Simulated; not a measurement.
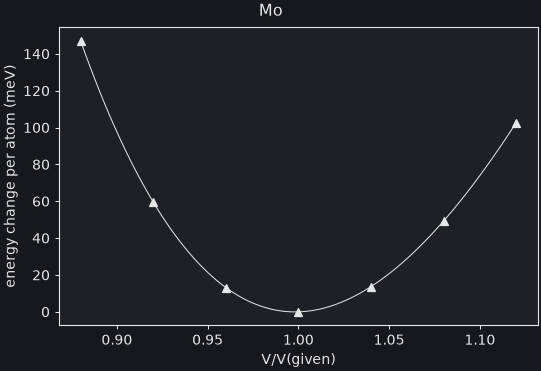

The picture above shows the energy change per atom against V/V(given) for Mo, space group Fd-3m (No. 227).

The given structure:
```
Mo
1.0
     0.00000    2.78487    2.78487
     2.78487    0.00000    2.78487
     2.78487    2.78487    0.00000
Mo
2
Direct
  0.12500 0.12500 0.12500
  0.87500 0.87500 0.87500
```

Calculation: plane-wave DFT, scalar-relativistic PAW made under PBE with cores redone for the functional, no dispersion; the given relaxed cell is scaled uniformly, energy at zero smearing counts from the unscaled cell, pressure at the given Fermi-Dirac smearing is positive in compression. Level: LDA, no spin polarisation.

wave cutoff 420 eV; smearing width 0.1 eV; k mesh 11×11×11.

V(given) is 21.60 Å³/atom.

This calculation gives: equilibrium volume 21.56 Å³/atom and bulk modulus 125 GPa.

Now the level changes from LDA to BLYP, each curve being scaled from that level's own relaxed cell. How do these quantities change?

The equilibrium volume rises from 21.56 to 24.22 Å³/atom (+12 %) and the bulk modulus falls from 125 to 95 GPa (−24 %). As usual, the local density approximation binds more tightly than this gradient-corrected functional.

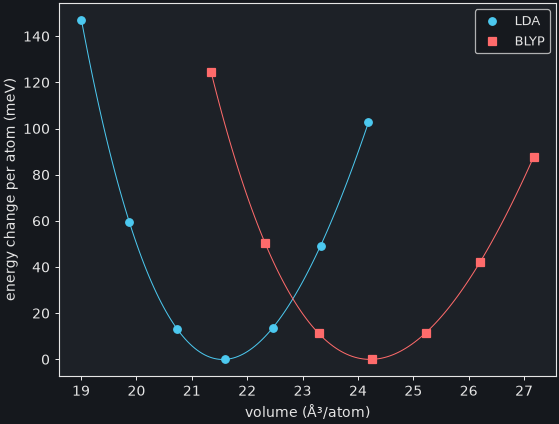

The two results together.

V0 and the bulk modulus come from third-order Birch–Murnaghan fits.

Timing: 14 timed runs behind this (inputs of 2 atoms) took 0.59 to 2 s of wall time each (median 1 s), on 2 threads of AMD EPYC 9R45 (Zen 5) or Intel Xeon Platinum 8488C (Sapphire Rapids). Launch command: `dft run input.yaml --threads 2 --pin off --max-ram 5120MiB --backend cpu --events-out ev --progress --plain --runs-dir out`. The hosts were shared, so the times are rough. The program was a development build.
